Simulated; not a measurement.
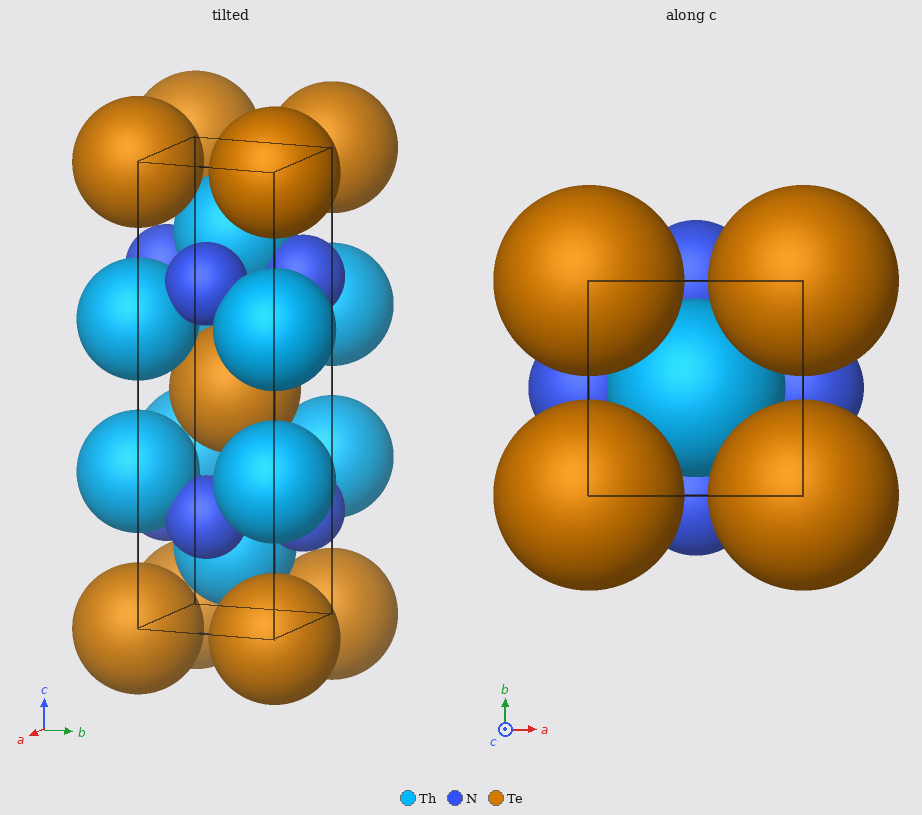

Drawn in the space-filling manner and seen slightly off an axis and along the c axis. The parallelepiped is the conventional unit cell.

Th₂TeN₂, ThCr₂Si₂ type, space group I4/mmm (No. 139), a = 4.106 Å, b = 4.106 Å, c = 13.165 Å, α = 90.00°, β = 90.00°, γ = 90.00°. The structure comes from a structure type known for this compound. Earlier steps of the study may have refined or changed the cell and positions. The program was used for an electronic-structure calculation on it.

This one geometry was computed with an electronic-structure code (DFT, plane waves, PAW) at five levels of theory: r2SCAN, PBEsol, LDA, PBE with spin-orbit coupling and HSE06.

Which level gives the highest pressure at this volume, and what does that say about its equilibrium volume?

Highest: r2SCAN (-0.2 GPa) and PBE with spin-orbit coupling (-0.3 GPa), which points to the largest equilibrium volume. Lowest, with the smallest volume: LDA (-5.9 GPa). Levels within 0.5 GPa of each other can't be told apart.

How does the band gap change with the level of theory?

PBE with spin-orbit coupling: a gap of 1.35 eV on the k-mesh; LDA: a gap of 1.56 eV on the k-mesh; PBEsol: a gap of 1.57 eV on the k-mesh; r2SCAN: a gap of 2.03 eV on the k-mesh; HSE06: a gap of 2.37 eV on the k-mesh.

Collect the results in a table.

| level | cutoff (eV) | k-mesh of the run's cell | gap (eV) | pressure (GPa) |
| --- | --- | --- | --- | --- |
| r2SCAN | 500 | 8×8×8 | 2.03 | -0.2 |
| PBEsol | 420 | 8×8×8 | 1.57 | -3.8 |
| LDA | 420 | 8×8×8 | 1.56 | -5.9 |
| PBE with spin-orbit coupling | 420 | 8×8×8 | 1.35 | -0.3 |
| HSE06 | 420 | 6×6×6 | 2.37 | -2.0 |

Gaps are taken on the k-mesh, the band path or extra points of each run.

Wall-clock times with 5 atoms in the input: PBEsol single point, 4.5 s; LDA single point, 4.9 s; r2SCAN single point, 12 s; PBE single point with spin-orbit coupling, 38 s; HSE06 single point, 2.4 min. They ran on 4 threads of Arm Neoverse V2. Launch command: `dft run input.yaml --threads 4 --pin off --max-ram 8192MiB --backend cpu --events-out ev --progress --plain --runs-dir out`. This isn't a like-for-like benchmark. The hosts were shared with other jobs. The program was a development build.
